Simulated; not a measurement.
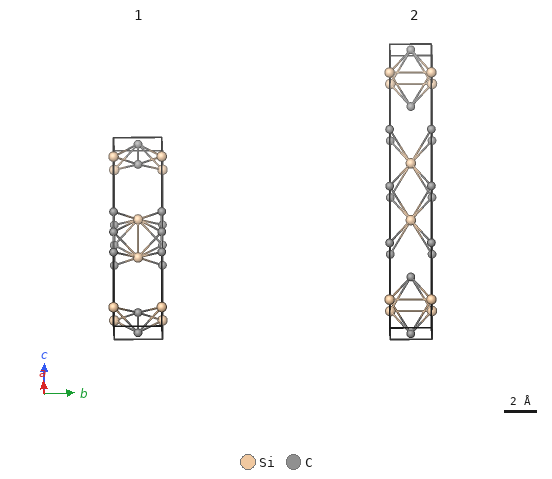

Two geometries of crystalline Si₂C₃ (a generated structure, set up in I4/mmm) (coarse preliminary run), drawn at one scale. One is the start of a relaxation, the other its converged end. A ball-and-stick model of the conventional cell (2 times the calculation's cell), seen from a free direction. Lengths and directions refer to the drawn axes.

The calculation used DFT PBE, scalar-relativistic, plane waves, PAW. Set-up: plane-wave cutoff 420 eV; k-point mesh 8 × 8 × 8; occupations gaussian; smearing width 0.1 eV; no spin polarisation; cell and atoms relaxed; force threshold 0.04 eV/Å; at most 70 steps.

Which of the two is the end point?

Answer. Structure 1 is the relaxed one. After 24 accepted moves (27 points after the start) the energy has fallen by 1941 meV per atom. The largest force component goes from 0.35 to 0.01 eV/Å. Pressure: −21.74 GPa at the start and 0.04 GPa at the end. The line search rejected the trial step at point 14 of the run, counted from 0. The SCF was repeated twice at an unchanged geometry on a basis and grid sized afresh for the cell, which shifted the energy by 15.0 meV per atom at most. The largest moves relative to the cell, 1.17 Å, are those of C atoms. By element the largest moves are C 1.17 Å, Si 0.01 Å. Cell: a = b 2.690 → 3.107 Å (+15.5 %), c 19.023 → 12.638 Å (−33.6 %). Volume −11.4 %. Near-neighbour distances that change, for instance: C–C 3.805 → 1.355 Å, Si–Si 3.805 → 2.546 Å, C–Si 2.690 → 2.198 Å, Si–Si 2.690 → 3.107 Å. New near contacts form, among them: C–C (3.80 → 1.35 Å). The space group stays I4/mmm (No. 139).

Limits of the set-up: without a dispersion correction the spacing of layers or molecules that only dispersion holds together is unreliable.

Time and hardware: the PBE cell relaxation behind this (5 atoms in its input) needed 3.9 min on one thread of Intel Xeon at 2.5 GHz (Skylake/Cascade Lake), with a peak memory of 0.39 GiB. The command was `dft run input.yaml --threads 1 --pin off --max-ram 2560MiB --backend cpu --events-out ev --progress --plain --runs-dir out`. The host was shared, so the time is rough. The program was a development build.
